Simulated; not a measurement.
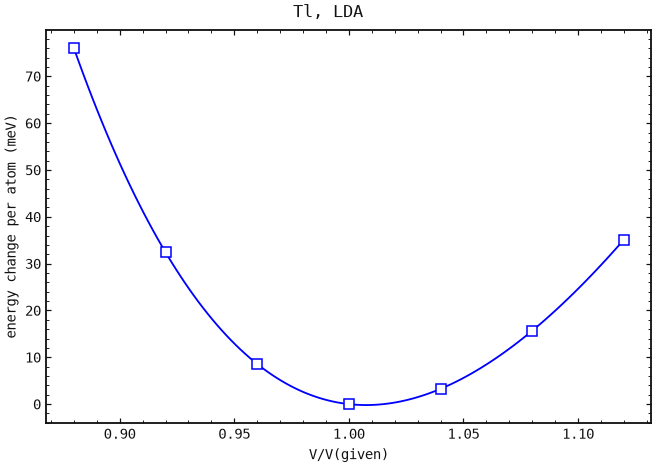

The picture above shows the energy change per atom against V/V(given) for Tl, space group P6/mmm (No. 191).

Cell as given: a = 5.364 Å, b = 5.364 Å, c = 3.302 Å, α = 90.00°, β = 90.00°, γ = 120.00°; 3 atoms.

How it was computed, with an electronic-structure code: plane-wave DFT, scalar-relativistic PAW made under PBE with cores redone for the functional, no dispersion; the given relaxed cell is scaled uniformly, energy at zero smearing counts from the unscaled cell, pressure at the given Fermi-Dirac smearing is positive in compression. Level: LDA, no spin polarisation.

wave cutoff 420 eV; smearing width 0.1 eV; k mesh 8×8×11.

V(given) is 27.43 Å³/atom.

Give the values behind the plot as a table.

```tsv
V/V(given)	energy change per atom (meV)
0.88	76.04
0.92	32.42
0.96	8.57
1.00	0.00
1.04	3.26
1.08	15.67
1.12	35.13
```

Time and hardware: 7 timed runs behind this (inputs of 3 atoms) needed 2 to 3 s of wall time each (median 2.3 s), on 2 threads (processor not recorded). The program was a development build.
